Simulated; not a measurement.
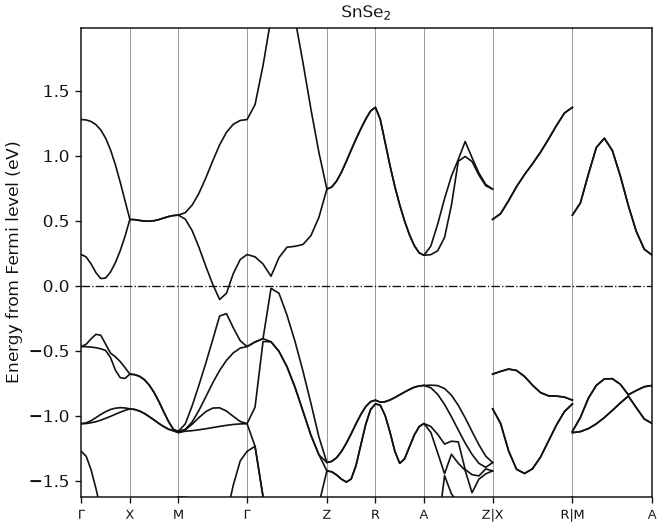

Write a caption that states what the plot shows.

Band structure of rutile-type SnSe₂, space group P4_2/mnm (No. 136), 6 atoms in the cell, relaxed with r2SCAN (a = 6.502 Å, c = 3.954 Å (tetragonal axes)). Level of theory: PBE, built-in PAW set, no spin polarisation, no spin-orbit coupling, 4×4×6 k mesh, 420 eV cutoff, Fermi-Dirac smearing of 0.02 eV. Energies are counted from the Fermi level.

A metal: bands cross the Fermi level along this path. At Γ the nearest levels lie 0.47 eV below and 0.24 eV above the Fermi level.

Spin-orbit coupling is left out, which matters for Sn and Se. The bands overlap only a little at an even electron count, and semilocal functionals can close small gaps, so the real material need not be a metal. The usual form of SnSe2 is the layered CdI2 type. Bands are joined in order of energy, so crossings between the computed points show as kinks or gaps.

Timing: the PBE band structure behind this (6 atoms in its input) needed 15 s on 2 threads (processor not recorded). The command was `dft run input.yaml --threads 2 --pin off --max-ram 29491MiB --backend cpu --events-out ev --progress --plain --runs-dir out`. The program was a development build.
